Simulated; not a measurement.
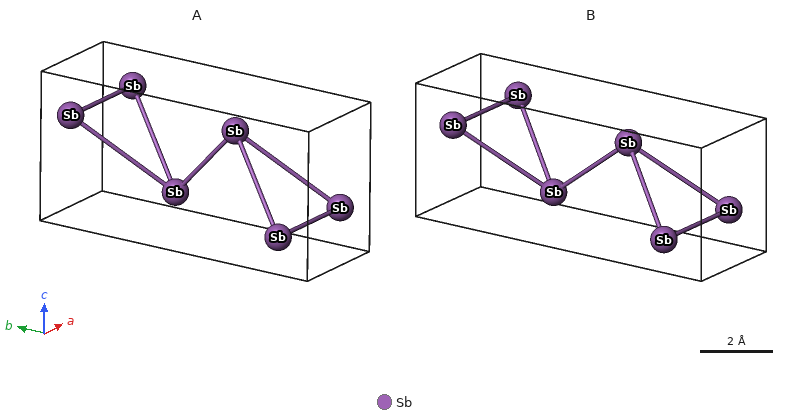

Two geometries of a crystal of Sb (built on the Ga_15 type) (coarse preliminary run), drawn at one scale. One is the start of a relaxation, the other its converged end. The picture is a ball-and-stick view of the conventional cell (2 times the calculation's cell), seen from a free direction. Lengths and directions refer to the drawn axes.

The calculation used DFT PBE, scalar-relativistic, plane waves, PAW. (plane-wave cutoff 420 eV; k-point mesh 6 × 6 × 4; occupations gaussian; smearing width 0.1 eV; no spin polarisation; cell and atoms relaxed; force threshold 0.04 eV/Å; at most 70 steps)

> Which one is relaxed?

Structure A is the relaxed one. Case: Ga type (C2/c, No. 15). The largest moves relative to the cell, 0.18 Å, are those of Sb atoms. The drawn cell changes as follows: a 3.274 → 3.125 Å (−4.5 %), b 9.532 → 8.921 Å (−6.4 %), c 3.944 → 4.401 Å (+11.6 %), β 92.0° → 90.4°; the volume changes by −0.2 %. Some distances before and after: Sb–Sb 3.389 → 3.664 Å, Sb–Sb 3.182 → 2.957 Å, Sb–Sb 3.456 → 3.675 Å, Sb–Sb 3.274 → 3.125 Å. Among the angles between lasting bonds that change: Sb–Sb–Sb 76.6° → 96.2°. The space group, which depends on the tolerance, stays C2/c (No. 15). The energy falls by 0.334 eV per cell of the calculation in 6 accepted moves (7 points after the start). Largest force component: 0.55 eV/Å at the start, 0.017 eV/Å at the end. The pressure goes from −2.86 to 0.01 GPa. The SCF was repeated once at an unchanged geometry on a basis and grid sized afresh for the cell, which shifted the energy by 0.8 meV per cell of the calculation at most. The run took about 21 core-seconds on a shared host.

Limits of the set-up: the k-point mesh may be coarse for a cell with partly filled bands.
